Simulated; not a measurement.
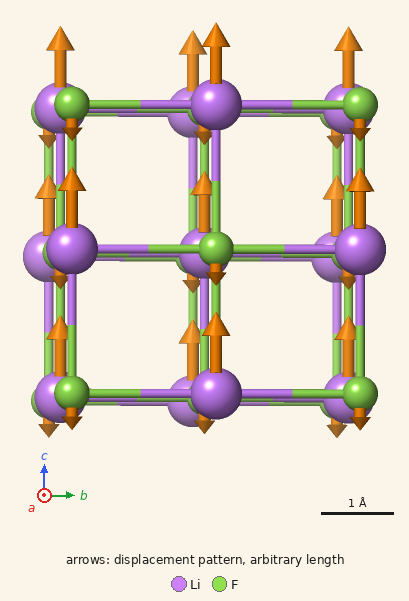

One vibrational mode of a crystal of LiF (a generated structure) at the zone centre. The orange arrows are the displacements of the atoms (eigenvector over the root of the mass), of arbitrary overall length and sign. Style: ball-and-stick. Shown: the conventional cell (4 times the calculation's cell), from a free direction. Lengths and directions refer to the drawn axes.

The calculation used an electronic-structure code, DFT PBE, scalar-relativistic, plane waves, PAW. Set-up: plane-wave cutoff 420 eV; k-point mesh 12 × 12 × 12; occupations fixed; no spin polarisation.

Frequencies are those without the non-analytic (LO–TO) term.

What mode is this, and where does it lie in the spectrum?

This is the T₁u mode (triply degenerate; one member of the set is drawn) at 266 cm⁻¹, the only optical level, infrared-active by symmetry. The Li sublattice moves against the F sublattice, along c; it stretches short F–Li bonds (2.03 Å); the kinetic energy is shared as Li 73 %, F 27 %. Its infrared intensity is 15 (D/Å)²/amu for the set. The value is the transverse one; the longitudinal partner lies at 619 cm⁻¹.

The PBE phonon run behind this took 80 s (wall time) on one thread of AMD EPYC 9R45 (Zen 5), with a peak memory of 0.91 GiB. Launch command: `dft run input.yaml --threads 1 --pin off --max-ram 3072MiB --backend cpu --events-out ev --progress --plain --runs-dir out`. The host was shared, and the program was a development build.
